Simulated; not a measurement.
**Two runs on ThH$_{2}$**

System: ThH$_{2}$ (I4/mmm, 3 atoms in the cell).
Method of run A: DFT LDA, scalar-relativistic, plane waves, PAW, no spin polarisation.

Text and figures count atoms from 1; the logs count them from 0 in places.

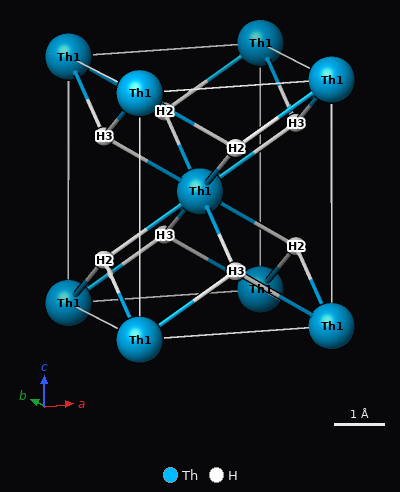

The structure as given in the input (ball-and-stick view of the cell 2 times as large as that of the calculation, set on its symmetry axes, seen slightly off an axis; atoms are numbered from 1 in the order of the input).

### Input file, run A
```yaml
crystal:
  lattice:
    - [-2.0500008082, 2.0500008082, 2.5150009914]
    - [2.0500008082, -2.0500008082, 2.5150009914]
    - [2.0500008082, 2.0500008082, -2.5150009914]
  atoms:
    - { symbol: Th, position: [0.0, 0.0, 0.0] }
    - { symbol: H, position: [0.75, 0.25, 0.5] }
    - { symbol: H, position: [0.25, 0.75, 0.5] }
basis:
  ecutwfc: 420
  ecutrho_ratio: 4
kpoints:
  mp_grid: { grid: [4, 4, 4] }
hamiltonian:
  xc: lda
scf:
  occupations: { method: gaussian, width: 0.05 }
  n_extra_bands: 20
output:
  forces: true
  stress: true
  eigenvalues: true
  populations: true
  hubbard: { sites: [{ species: Th, l: f }] }
  dos: { projected: true, de: 0.02 }
  write_density: true
  write_potential: true
  elf: true
  volumetric_format: npy
```

Launched with:
```bash
dft run input.yaml --threads 4 --pin off --max-ram 6144MiB --backend cpu --events-out ev --progress --plain --runs-dir out
```

Hardware: 4 threads of Arm Neoverse V2, 24 GiB of memory available, shared host.

### Output, shortened to warnings, some set-up lines, iterations and results (run A)
```
Basis set: ecut = 420 eV, 845 PW (Γ)
Symmetry: 16 space group operations
k-points: 13 of 64
Initial density: superposition of atomic densities (neutral atoms: chi_scale 0, normalization atom), corrected by the library's trained network
[...]
SCF iter   1: F=—  HF=-12905.167739 eV  |F-HF|=—  |Δ(HF+E_count)|=         —  Δρ=9.35e-3  dr2=2.95e-2  ethr=1.77e-3  ⟨swp⟩=5.9  Hψ=1733  notcnv=0  defer=38
SCF iter   2: F=—  HF=-12905.160049 eV  |F-HF|=—  |Δ(HF+E_count)|=   7.69e-3  Δρ=4.56e-3  dr2=7.11e-3  ethr=2.11e-4  ⟨swp⟩=2.0  Hψ=549  notcnv=0  defer=129
SCF iter   3: F=—  HF=-12905.157815 eV  |F-HF|=—  |Δ(HF+E_count)|=   2.23e-3  Δρ=5.10e-4  dr2=9.40e-5  ethr=5.08e-5  ⟨swp⟩=2.0  Hψ=327  notcnv=0  defer=129
SCF iter   4: F=—  HF=-12905.157818 eV  |F-HF|=—  |Δ(HF+E_count)|=   3.25e-6  Δρ=1.09e-4  dr2=5.51e-6  ethr=6.71e-7  ⟨swp⟩=2.2  Hψ=230  notcnv=0  defer=129
SCF iter   5: F=—  HF=-12905.157818 eV  |F-HF|=—  |Δ(HF+E_count)|=   2.63e-7  Δρ=2.11e-5  dr2=2.50e-7  ethr=3.93e-8  ⟨swp⟩=1.5  Hψ=209  notcnv=0  defer=129
SCF iter   6: F=-12905.157818 eV  HF=-12905.157818 eV  |F-HF|=2.74e-9  |Δ(HF+E_count)|=   5.46e-8  Δρ=3.75e-6  dr2=8.31e-9  ethr=7.14e-10  ⟨swp⟩=13.5  Hψ=2147  notcnv=0
SCF 1 converged in 6 iterations: F = -12905.157818 eV  dr2 = 8.31e-9
SCF converged after 6 iterations
Free energy (F): -12905.157818 eV
Harris-Foulkes:  -12905.157818 eV  (|F-HF|=2.74e-9)
Internal energy: -12905.153809 eV  (E = F + TS)
E sigma→0 (E₀):  -12905.155813 eV
Entropy (-TS):   -0.004009 eV (-1.336 meV/atom)
Fermi energy:    12.098547 eV
--- Per-component energies (eV) ---
  E_band       = -39.328679
  E_kinetic    = 250.190531
  E_local      = -396.475620  (includes V_loc(G=0)·N_el)
  E_nonlocal   = 162.654567
  E_hartree    = 97.627520
  E_xc         = -403.879475
  E_vxc        = -201.816199  (∫ρ·V_xc dr)
  E_paw        = -11690.163978  (= ΣΔE_a)
  E_vpaw       = -49.134702  (= ΣTr[D̂ρ^β])
  E_aug_tail   = -0.002306  (compensation charges beyond the density's cutoff)
  E_ewald      = -925.345926
  E_core_change = 0.240879  (= ΣΔE_core)
  E_smearing   = -0.004009  (= −TS)
  E_closure    = 0.000000  (closes the sum)
  Σ components = -12905.157818   (vs F -12905.157818, Δ=0.00e0)
--- Forces (eV/Å), atoms counted from 1 ---
  atom   1  Th     0.00000000     0.00000000    -0.00000000
  atom   2  H      0.00000000    -0.00000000     0.00000000
  atom   3  H      0.00000000    -0.00000000     0.00000000
  max |Σ_I F_I| component: 1.69e-20 eV/Å
--- Stress (GPa, compression-positive) ---
       -7.146232       0.000000       0.000000
        0.000000      -7.146232       0.000000
       -0.000000      -0.000000      -7.741831
  P = ⅓ Tr σ = -7.3448 GPa (-73.448 kbar)
--- Löwdin populations: 3 sites ---
  site symbol       q [e]
     0     Th     11.8025
     1      H      1.0812
     2      H      1.0812
  spilling = 0.002516 (of n_electrons = 14.000000)
--- Occupation matrices: 1 shell (Löwdin-built; ε = 2.00e-2, provisional) ---
  Th0 f_5F: site group D4h (4/mmm)
  Th0 f_5F -      Tr n = 0.2462  λ = 0.007 0.019 0.019 0.045 0.045 0.045 0.065  [3× xyz 0.33 (T2u 0.99) Eu(0.67) | 4× z3 0.25 (T1u 0.75) Eu(0.50)]
  Tr n, λ and their labels are of the run-group-symmetrised matrices; stabiliser: 32 of 32 elements of G0×{1,Θ} (closed), max defect 1.6e-16 at τ = 4.2e-3
```

Run B used a changed input.

### The two runs side by side

```csv
quantity,run A,run B
outcome,converged,converged
free energy per atom (eV),−4301.7193,−4422.2930
"energy per atom, smearing taken to zero (eV)",−4301.7186,−4422.2923
gap on the mesh (eV),0.00,0.00
pressure (GPa),−7.34,−3.39
largest force (eV/Å),0.000,0.000
SCF iterations,6,6
irreducible k-points,13,13
plane waves at Γ,845,845
wall time (shared host),0.56 s,0.52 s
```

What was changed in the input?

The change (lines with − go, lines with + come):
```diff
-  xc: lda
+  xc: pbe
```

The total energies belong to different methods, so their difference says nothing on which is more stable or more accurate. The pressure goes from −7.34 to −3.39 GPa. The functional changes from LDA to PBE. Along LDA, PBEsol, PBE and RPBE the binding weakens and the preferred volume grows, so the same cell is under more pressure with the later ones. The number of SCF iterations is the same.

### Output, shortened to warnings, some set-up lines, iterations and results (run B)
```
Basis set: ecut = 420 eV, 845 PW (Γ), exchange–correlation on 54×54×54 points (8 copies of the dense FFT grid, shifted against one another)
Symmetry: 16 space group operations
k-points: 13 of 64
Initial density: superposition of atomic densities (neutral atoms: chi_scale 0, normalization atom), corrected by the library's trained network
[...]
SCF iter   1: F=—  HF=-13266.877767 eV  |F-HF|=—  |Δ(HF+E_count)|=         —  Δρ=2.50e-3  dr2=9.11e-4  ethr=1.77e-3  ⟨swp⟩=5.9  Hψ=1736  notcnv=0  defer=37
SCF iter   2: F=—  HF=-13266.878788 eV  |F-HF|=—  |Δ(HF+E_count)|=   1.02e-3  Δρ=1.27e-3  dr2=1.93e-4  ethr=6.51e-6  ⟨swp⟩=2.4  Hψ=519  notcnv=0  defer=66
SCF iter   3: F=—  HF=-13266.879083 eV  |F-HF|=—  |Δ(HF+E_count)|=   2.95e-4  Δρ=2.10e-4  dr2=2.09e-5  ethr=1.38e-6  ⟨swp⟩=2.8  Hψ=286  notcnv=0  defer=66
SCF iter   4: F=—  HF=-13266.879077 eV  |F-HF|=—  |Δ(HF+E_count)|=   5.83e-6  Δρ=3.63e-5  dr2=1.68e-7  ethr=1.49e-7  ⟨swp⟩=2.2  Hψ=269  notcnv=0  defer=66
SCF iter   5: F=-13266.879077 eV  HF=-13266.879077 eV  |F-HF|=6.64e-9  |Δ(HF+E_count)|=   2.25e-7  Δρ=6.88e-6  dr2=6.69e-9  ethr=1.20e-9  ⟨swp⟩=2.6  Hψ=285  notcnv=0  defer=66
SCF iter   6: F=-13266.879077 eV  HF=-13266.879077 eV  |F-HF|=2.55e-11  |Δ(HF+E_count)|=   7.58e-9  Δρ=6.42e-7  dr2=1.42e-10  ethr=4.78e-11  ⟨swp⟩=10.5  Hψ=2058  notcnv=0
SCF 1 converged in 6 iterations: F = -13266.879077 eV  dr2 = 1.42e-10
SCF converged after 6 iterations
Free energy (F): -13266.879077 eV
Harris-Foulkes:  -13266.879077 eV  (|F-HF|=2.55e-11)
Internal energy: -13266.874705 eV  (E = F + TS)
E sigma→0 (E₀):  -13266.876891 eV
Entropy (-TS):   -0.004372 eV (-1.457 meV/atom)
Fermi energy:    12.372351 eV
--- Per-component energies (eV) ---
  E_band       = -36.113904
  E_kinetic    = 250.873027
  E_local      = -394.109598  (includes V_loc(G=0)·N_el)
  E_nonlocal   = 160.022842
  E_hartree    = 97.347594
  E_xc         = -406.747223
  E_vxc        = -200.643089  (∫ρ·V_xc dr)
  E_paw        = -12048.912993  (= ΣΔE_a)
  E_vpaw       = -46.949735  (= ΣTr[D̂ρ^β])
  E_aug_tail   = -0.002430  (compensation charges beyond the density's cutoff)
  E_ewald      = -925.345926
  E_smearing   = -0.004372  (= −TS)
  E_closure    = -0.000000  (closes the sum)
  Σ components = -13266.879077   (vs F -13266.879077, Δ=0.00e0)
--- Forces (eV/Å), atoms counted from 1 ---
  atom   1  Th     0.00000000     0.00000000     0.00000000
  atom   2  H      0.00000000     0.00000000     0.00000000
  atom   3  H     -0.00000000     0.00000000     0.00000000
  max |Σ_I F_I| component: 2.71e-20 eV/Å
--- Stress (GPa, compression-positive) ---
       -3.459198      -0.000000      -0.000000
       -0.000000      -3.459198       0.000000
        0.000000      -0.000000      -3.253373
  P = ⅓ Tr σ = -3.3906 GPa (-33.906 kbar)
--- Löwdin populations: 3 sites ---
  site symbol       q [e]
     0     Th     11.7554
     1      H      1.1045
     2      H      1.1045
  spilling = 0.002548 (of n_electrons = 14.000000)
--- Occupation matrices: 1 shell (Löwdin-built; ε = 2.00e-2, provisional) ---
  Th0 f_5F: site group D4h (4/mmm)
  Th0 f_5F -      Tr n = 0.2469  λ = 0.007 0.019 0.019 0.045 0.045 0.049 0.064  [3× xyz 0.33 (T2u 1.00) Eu(0.67) | 4× z3 0.25 (T1u 0.75) Eu(0.50)]
  Tr n, λ and their labels are of the run-group-symmetrised matrices; stabiliser: 32 of 32 elements of G0×{1,Θ} (closed), max defect 1.5e-16 at τ = 4.2e-3
```

For both runs: Spin–orbit coupling is left out, which matters for Th. The k-point mesh may be coarse for a cell of this size, so the results may not be converged.
